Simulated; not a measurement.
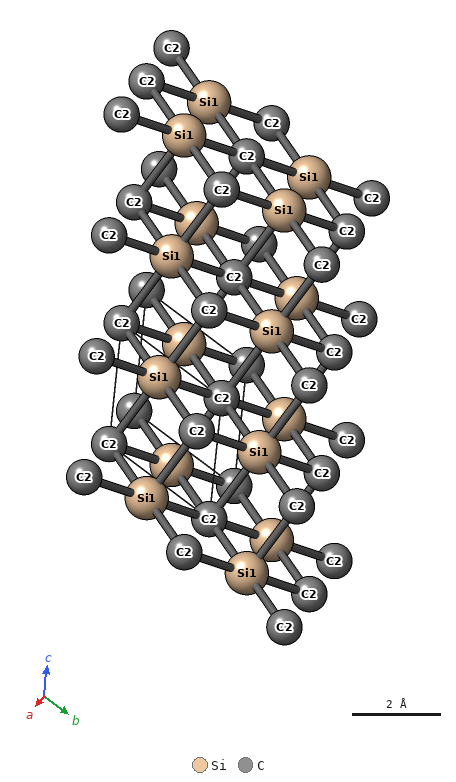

**Figure 1.** The structure as given in the input (ball-and-stick view of the cell of the calculation, repeated 2 × 2 × 3, seen slightly off an axis; atoms are numbered from 1 in the order of the input). Near neighbours in the crystal (not all of them lie inside the picture): Si has 6 C at 2.03 Å; C has 6 Si at 2.03 Å.

Run report: SiC, single-point calculation

- system: SiC (2 atoms in the cell)
- method: DFT, PBE, plane waves, PAW, no spin polarisation

The structure was made by a generator, so it may or may not be a known phase. Figures and captions count atoms from 1; the log counts them from 0 in places.

## What the program printed
```
Engine: dft, aarch64-unknown-linux-gnu
Pseudopotentials: kind: paw
Pseudopotential: Si, paw, valence charge 4, recommended cutoff 420 eV (normal), Si.paw
Pseudopotential: C, paw, valence charge 4, recommended cutoff 420 eV (normal), C.paw
Functional definition: PBE
  parameter kappa = 0.804
  parameter beta = 0.06672455060314922
  exchange = pbe_x(kappa = kappa, mu = beta*pi^2/3)
  correlation = pbe_c(beta = beta)
Crystal: 2 atoms, lattice volume = 16.692 Å³
Basis set: ecut = 420 eV, 331 PW (Γ), exchange–correlation on 40×40×40 points (8 copies of the dense FFT grid, shifted against one another)
Bands: 8, of which v1, the nominal top of the filled ones, is band 4 counted from 1 (3 counted from 0)
Symmetry: 16 space group operations
Space group: I4/mmm (ITA 139), of the structure as read, at distance tolerance 2.6e-5 Å
k-points: 1330 of 17576
Non-local potential: Si, projectors of the file, l = 0: 2, l = 1: 2, l = 2: 2
Non-local potential: C, projectors of the file, l = 0: 2, l = 1: 2, l = 2: 1
PAW form: soft (Blöchl's): semilocal exchange-correlation on the pseudo side does not see the compensation charge
PAW one-centre angular grid: Si, 110 points (default); XC on 64 Gauss nodes
PAW one-centre angular grid: C, 110 points (default); XC on 64 Gauss nodes
Initial density: superposition of atomic densities (neutral atoms: chi_scale 0, normalization atom), corrected by the library's trained network
Initial wavefunctions: pseudopotential atomic-orbital guess
Functional: x = pbe(κ = 0.804, μ = 0.2195149727645171), c = pbe(β = 0.06672455060314922)
SCF iter   1: F=—  HF=-885.685316 eV  |F-HF|=—  |Δ(HF+E_count)|=         —  Δρ=6.42e-3  dr2=7.50e-3  ethr=1.77e-3  ⟨swp⟩=6.0  Hψ=82793  notcnv=0
preconditioner: auto → none  [metal: no gap  n_scr=0 (ndim 8)  ℏωp=25.7 eV  f_vac=0.000]
SCF iter   2: F=—  HF=-885.683160 eV  |F-HF|=—  |Δ(HF+E_count)|=   2.16e-3  Δρ=1.73e-3  dr2=3.48e-4  ethr=9.37e-5  ⟨swp⟩=2.3  Hψ=27769  notcnv=0
SCF iter   3: F=—  HF=-885.683131 eV  |F-HF|=—  |Δ(HF+E_count)|=   2.87e-5  Δρ=6.17e-4  dr2=1.74e-5  ethr=4.35e-6  ⟨swp⟩=2.6  Hψ=20358  notcnv=0
SCF iter   4: F=—  HF=-885.683169 eV  |F-HF|=—  |Δ(HF+E_count)|=   3.79e-5  Δρ=3.03e-5  dr2=1.24e-7  ethr=2.17e-7  ⟨swp⟩=2.1  Hψ=21055  notcnv=0
iter 5 did not close the SCF: its close was put off for the readings that it lacked (scf_convergence_deferred on its scf_iter line)
SCF iter   5: F=-885.683169 eV  HF=-885.683169 eV  |F-HF|=3.05e-9  |Δ(HF+E_count)|=   4.73e-8  Δρ=6.05e-6  dr2=5.74e-9  ethr=1.55e-9  ⟨swp⟩=2.2  Hψ=20384  notcnv=0
SCF iter   6: F=-885.683169 eV  HF=-885.683169 eV  |F-HF|=9.78e-12  |Δ(HF+E_count)|=  4.76e-10  Δρ=8.31e-7  dr2=7.25e-11  ethr=7.17e-11  ⟨swp⟩=1.3  Hψ=37265  notcnv=0
SCF 1 converged in 6 iterations: F = -885.683169 eV  dr2 = 7.25e-11
  greatest PAW one-centre occupation: 0.645 electrons in one spin orbital (limit 2), on the C atom at site 1 (counted from 0), in its partial waves of l = 0
SCF converged after 6 iterations
Free energy (F): -885.683169 eV
Harris-Foulkes:  -885.683169 eV  (|F-HF|=9.78e-12)
Internal energy: -885.683164 eV  (E = F + TS)
E sigma→0 (E₀):  -885.683169 eV
Entropy (-TS):   -0.000006 eV (-0.003 meV/atom)
Fermi energy:    13.944577 eV
--- Per-component energies (eV) ---
  E_band       = 54.436624
  E_kinetic    = 139.187040
  E_local      = -53.445581  (includes V_loc(G=0)·N_el)
  E_nonlocal   = 49.577729
  E_hartree    = 19.461575
  E_xc         = -106.467505
  E_vxc        = -110.868938  (∫ρ·V_xc dr)
  E_paw        = -611.730251  (= ΣΔE_a)
  E_vpaw       = -8.936729  (= ΣTr[D̂ρ^β])
  E_aug_tail   = 0.000012  (compensation charges beyond the density's cutoff)
  E_ewald      = -322.266183
  E_smearing   = -0.000006  (= −TS)
  E_closure    = 0.000000  (closes the sum)
  Σ components = -885.683169   (vs F -885.683169, Δ=0.00e0)
--- Forces (eV/Å), atoms counted from 1 ---
  atom   1  Si    -0.00000000     0.00000000    -0.00000000
  atom   2  C      0.00000000     0.00000000     0.00000000
  max |Σ_I F_I| component: 2.13e-31 eV/Å
--- Stress (GPa, compression-positive) ---
       -0.236970       0.000000       0.000000
        0.000000      -0.236970      -0.000000
        0.000000       0.000000      -0.215445
  P = ⅓ Tr σ = -0.2298 GPa (-2.298 kbar)
--- Band table (eV; the first three rows and the last of 1330) ---
  k-point 0: bands = ["-4.3783", "14.0113", "14.0154", "14.0154", "21.3708", "22.9396", "22.9396", "22.9432"]
  k-point 1: bands = ["-4.3305", "13.8978", "13.9012", "13.9019", "21.4918", "22.6905", "23.1027", "23.1060"]
  k-point 2: bands = ["-4.1873", "13.5796", "13.5859", "13.5901", "21.7945", "22.0731", "23.5505", "23.5527"]
  k-point 1329: bands = ["2.5244", "4.2682", "9.7332", "9.7332", "13.0427", "16.5689", "28.7635", "28.7635"]
```

This output came from the following input.

## The input
```yaml
crystal:
  lattice:
    - [-1.4344507242, 1.4344507242, 2.0280771166]
    - [1.4344507242, -1.4344507242, 2.0280771166]
    - [1.4344507242, 1.4344507242, -2.0280771166]
  atoms:
    - { symbol: Si, position: [0.5, 0.5, 0.0] }
    - { symbol: C, position: [0.0, 0.0, 0.0] }
basis:
  ecutwfc: 420
kpoints:
  mp_grid: { grid: [26, 26, 26] }
hamiltonian:
  xc: pbe
scf:
  occupations: { method: tetrahedron_uncorrected }
  lower_state_search: standard
output:
  forces: true
  eigenvalues: true
  stress: true
```

Command:
```bash
dft run input.yaml --threads 1 --pin off --max-ram 2560MiB --backend cpu --events-out ev --progress --plain --runs-dir out
```

## Results in brief

| quantity | value |
| --- | --- |
| outcome | converged |
| space group (tolerance 0.01 Å) | Fm-3m (225) |
| electrons treated | 8 |
| free energy | −885.6832 eV |
| Fermi energy | 13.945 eV |
| gap on the k-point mesh | none (metallic) |
| pressure | −0.23 GPa |
| largest force (length of the vector) | under 0.001 eV/Å |
| hardware | 1 thread of Arm Neoverse V2, 24 GiB of memory available, shared host |
| wall time | 9.2 s |
| peak memory | 0.47 GiB |

Settings noted for this run: scf.occupations.width removed; scf.occupations.method set to tetrahedron_uncorrected (from gaussian); scf.lower_state_search set to standard.
